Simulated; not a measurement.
InAs

```
In As
1.0
     6.29246    0.00000    0.00000
     0.00000    0.00000   -6.29246
     0.00000    6.29246    0.00000
In As
4 4
Direct
  0.50000 0.50000 0.00000
  0.00000 0.50000 0.50000
  0.00000 0.00000 0.00000
  0.50000 0.00000 0.50000
  0.25000 0.75000 0.25000
  0.75000 0.75000 0.75000
  0.75000 0.25000 0.25000
  0.25000 0.25000 0.75000
```

Space group F-43m; started from the zincblende prototype, which need not be the ambient phase; changed on purpose from its base cell (hydrostatic strain +3.0%); computed pressure about −4 GPa in this cell.

Computed with DFT, HSE06, plane waves, PAW.

In a PAW calculation such maps are meaningful between the atoms, not at the nuclei.

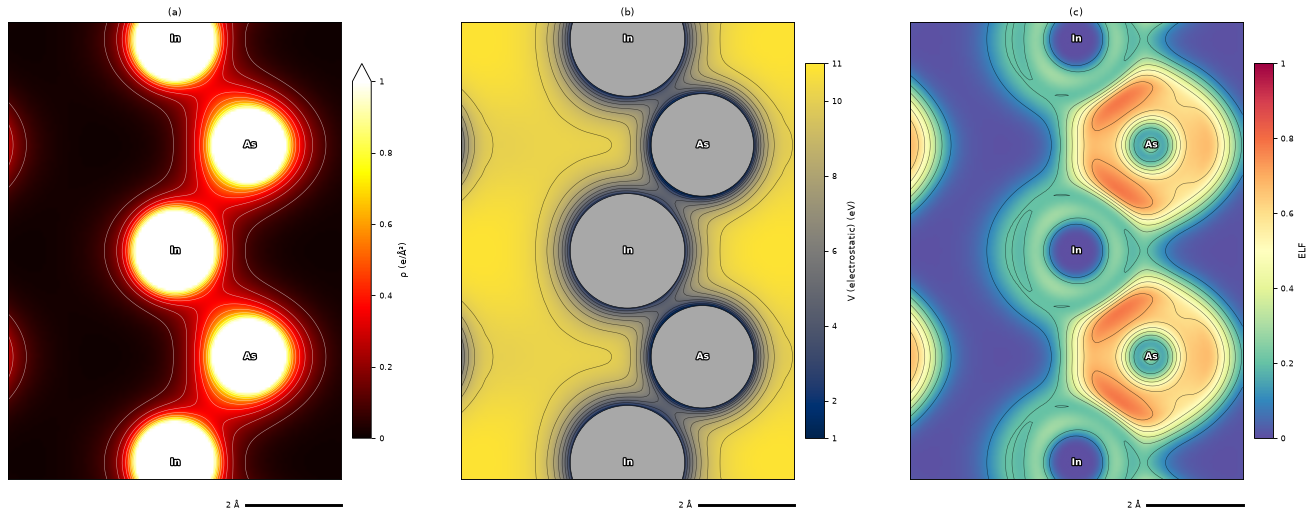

Figure 1. (a) valence electron density; (b) electrostatic potential energy of an electron; (c) ELF on the (101) plane of the conventional cell. Grey discs cover the atomic cores in the potential map.

**Interpret the plot.**

Atoms in the plane: In and As. In–As (2.72 Å): ρ at the midpoint is about 0.36 e/Å³; the ELF peaks at about 0.80 between the atoms: a shared electron pair. Between the atoms the lowest density in this plane is 0.009 e/Å³. Outside the cores the potential energy rises away from the atoms and is highest about 2.7 Å from the nearest atoms; its zero is arbitrary.

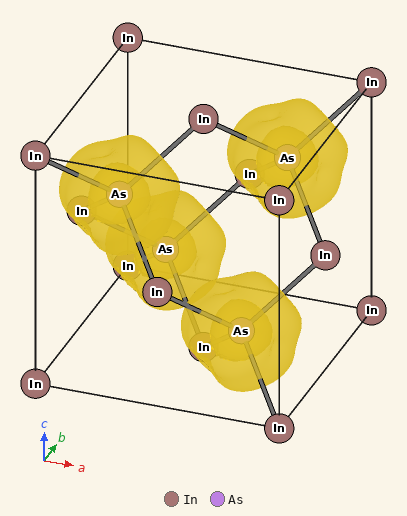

Figure 2. Isosurface of the electron localisation function at 0.6 (yellow), seen at an oblique angle. Core shells and regions of very low density are left out. Sticks mark near contacts.

**What do the ELF domains correspond to?**

The ELF exceeds this value in four regions on As in which the atom's valence shell and bonds are merged, counted in one cell of 8 atoms. Regions shared between cells count once.

The HSE06 single point behind this (2 atoms in its input) took 30 s (wall time) on one NVIDIA H100 GPU, with 2 threads of AMD EPYC 7R13 (Zen 3). The host was shared with other jobs. The program was a development build.
